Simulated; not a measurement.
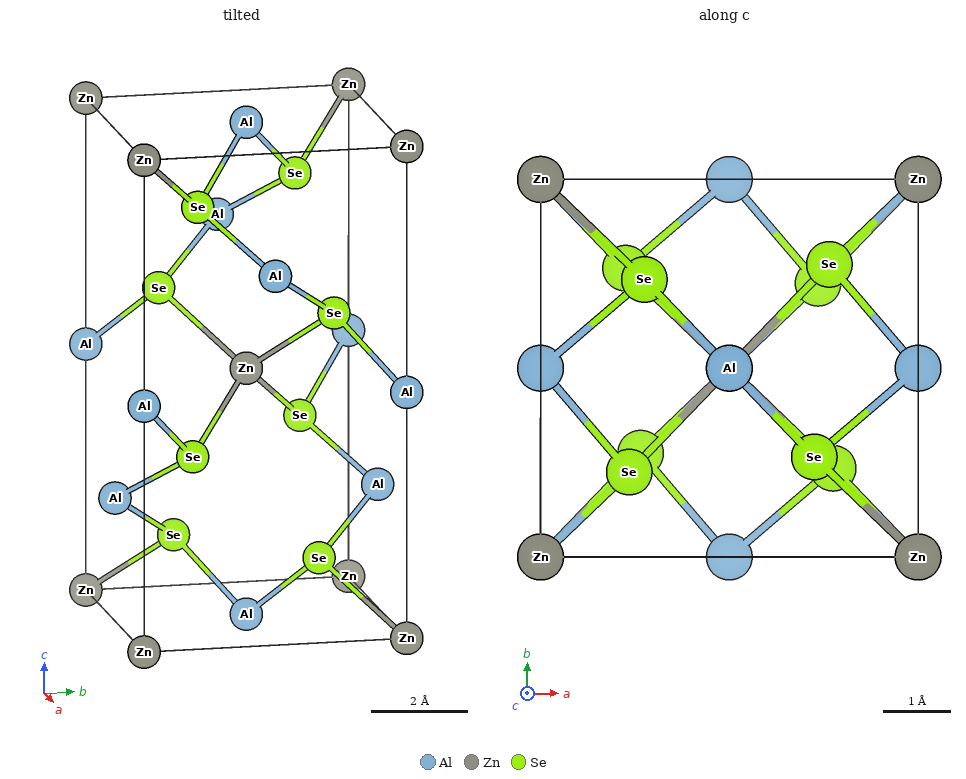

Shown here is a ball-and-stick view of the crystal, taken slightly off an axis and along the c axis. The parallelepiped is the conventional unit cell. Cell: a = 5.65 Å, b = 5.65 Å, c = 10.63 Å, α = 90.00°, β = 90.00°, γ = 90.00°.

About the cell: it is a generated cell, made by putting these elements into a known structure type (the compound may or may not exist in this form), and it is unrelaxed. The program was used for an electronic-structure calculation on it.

### Describe the crystal.

The solid is Al$_{2}$ZnSe$_{4}$. Space group I-4 (No. 82), lattice body-centred tetragonal. One cell contains 4 Al, 2 Zn, 8 Se, 14 atoms in all. About every Al there are four Se in a distorted tetrahedral arrangement at about 2.4 Å. About every Zn there are four Se in a tetrahedral arrangement at about 2.6 Å. Each Se atom is coordinated by two Al and one Zn in a trigonal pyramidal arrangement (about 2.4 Å to Al, 2.6 Å to Zn). The bonds build a three-dimensional framework.

Computed with an electronic-structure code, DFT, PAW plane waves, r2SCAN. Settings: E_cut = 500 eV, k-points about 0.25 Å⁻¹ apart, Gaussian smearing of 0.035 eV, no spin polarisation.

### How large a gap does the method give, if there is one?

A semiconductor at this level, with a gap of 2.69 eV on the k-mesh.

### State the Bader charges by element.

Al +2.25 e; Zn +0.84 e; Se -1.33 e.

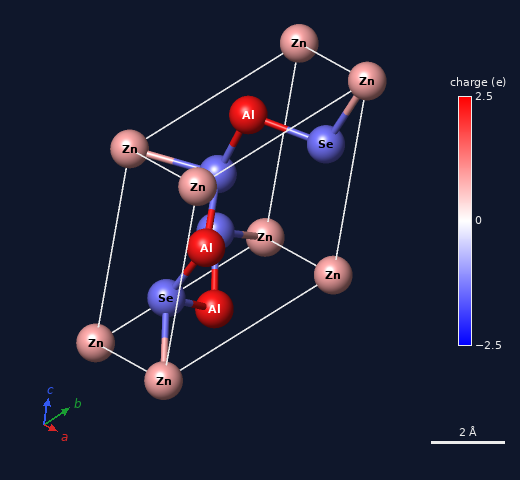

The atoms coloured by those charges. The run's cell of 7 atoms is drawn, so axes and origin can differ from the first picture.

### Does the calculation find this structure at rest?

No. The largest force is 1.11 eV/Å, on Se. The pressure is 0.6 GPa, so the cell would expand.

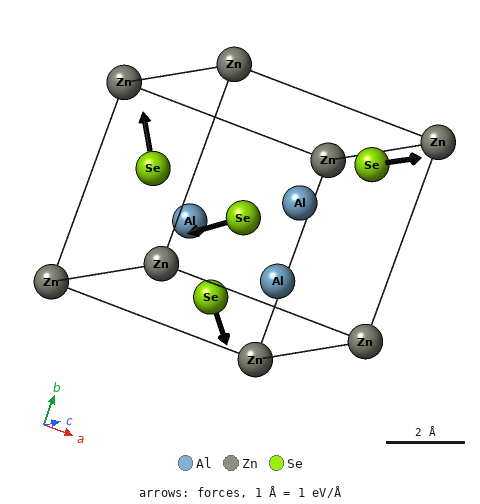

The forces as arrows. The run's cell of 7 atoms is drawn, so axes and origin can differ from the first picture.

The run behind this (7 atoms in its input) took 2.4 min on one thread of Arm Neoverse V2. Command: `dft run input.yaml --threads 1 --pin off --max-ram 2560MiB --backend cpu --events-out ev --progress --plain --runs-dir out`. The host was shared with other jobs. The program was a development build.
